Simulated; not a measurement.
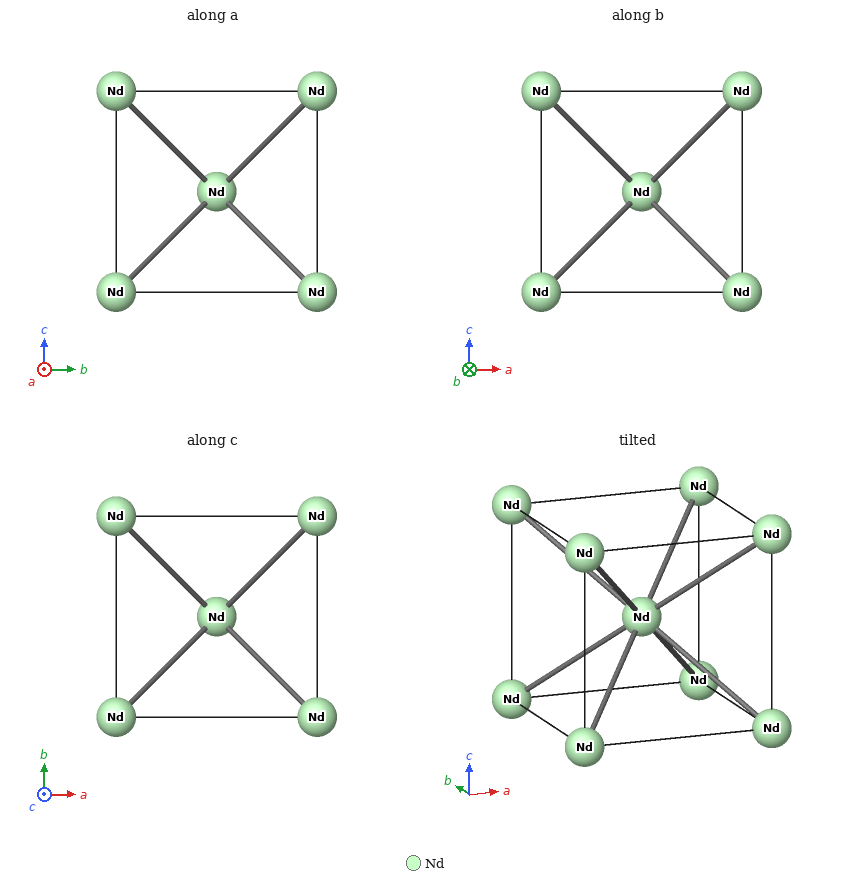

A ball-and-stick rendering, viewed along the a axis, along the b axis, along the c axis and slightly off an axis. Atoms at the boundary of the conventional unit cell (the box) are drawn once for each face, edge or corner they touch.

Lattice parameters: a = 4.1533 Å, b = 4.1533 Å, c = 4.1533 Å, α = 90.000°, β = 90.000°, γ = 90.000°.

From the views, write a CIF in P1 with every atom of the cell.

```cif
data_structure
_symmetry_space_group_name_H-M 'P 1'
_symmetry_Int_Tables_number 1
_cell_length_a 4.1533
_cell_length_b 4.1533
_cell_length_c 4.1533
_cell_angle_alpha 90.000
_cell_angle_beta 90.000
_cell_angle_gamma 90.000
_cell_volume 71.64
loop_
_atom_site_label
_atom_site_type_symbol
_atom_site_fract_x
_atom_site_fract_y
_atom_site_fract_z
_atom_site_occupancy
Nd1 Nd 0.0000 0.0000 0.0000 1
Nd2 Nd 0.5000 0.5000 0.5000 1
```

Starting structure: a structure type filled with this element by a generator (whether the element takes this form wasn't checked). The cell was then strained or its atoms displaced on purpose. It was run through an electronic-structure code as a DFT input.

Timing: the PBE single point behind this took 52 s of wall time on 2 threads (processor not recorded). The program was a development build.
